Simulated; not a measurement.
System: wurtzite CuI, space group P6_3mc, 4 atoms in the cell, relaxed with r2SCAN; unstrained, a = 4.246 Å, c = 7.001 Å (hexagonal axes). The cell is strained along x with the other two lengths held, and the atoms are relaxed again with r2SCAN. Points keep the names of the unstrained cell; those that the strain makes unlike carry their reduced coordinates. Level of theory: PBE, built-in PAW set, no spin polarisation, no spin-orbit coupling, 12×12×4 k mesh, 420 eV cutoff, Fermi-Dirac smearing of 0.02 eV.

At 0 % the lowest conduction levels at the points plotted lie 1.21 eV (Γ), 2.37 eV (A), 2.51 eV (L (0 ½ ½)) and 2.51 eV (L (½ ½ ½)/(½ 0 ½)) above the valence top at Γ.

> How does each level move from 0 % to +4.47 %?

Γ falls by 0.13 eV, A falls by 0.17 eV, L (0 ½ ½) falls by 0.07 eV and L (½ ½ ½)/(½ 0 ½) rises by 0.07 eV. Unstrained, the L points are equivalent. At +4.47 % the lowest conduction level is 2.44 eV at L (0 ½ ½) and 2.58 eV at L (½ ½ ½)/(½ 0 ½) above the valence top, a splitting of 0.14 eV, or 31 meV for each 1 % of strain on average. The lowest is the one at Γ, over the whole range, so among these points the gap stays direct.

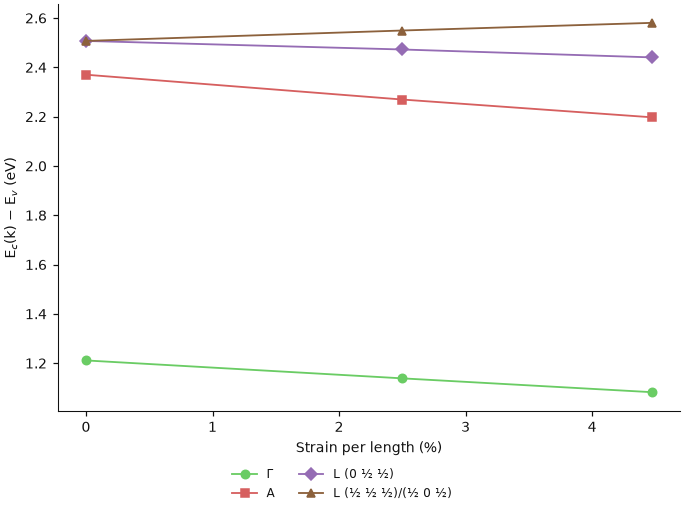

Lowest conduction level at each named k point, counted from the valence-band top at Γ.

| strain | Γ (eV) | A (eV) | L (0 ½ ½) (eV) | L (½ ½ ½)/(½ 0 ½) (eV) |
| --- | --- | --- | --- | --- |
| 0 % | 1.21 | 2.37 | 2.51 | 2.51 |
| +2.5 % | 1.14 | 2.27 | 2.47 | 2.55 |
| +4.47 % | 1.08 | 2.20 | 2.44 | 2.58 |

The strain splits the twofold valence top at Γ, and levels count from its highest part. Spin-orbit coupling is left out, which matters for I. LDA, GGA and most meta-GGA functionals understate gaps. The usual form of CuI is zincblende.

Timing: 3 timed runs behind this (PBE single point; inputs of 4 atoms) needed 20 to 62 s of wall time each, on 2 to 4 threads (processor not recorded). Launch command of the longest: `dft run input.yaml --threads 2 --pin off --max-ram 2211MiB --backend cpu --events-out ev --progress --plain --runs-dir out`. The program was a development build.
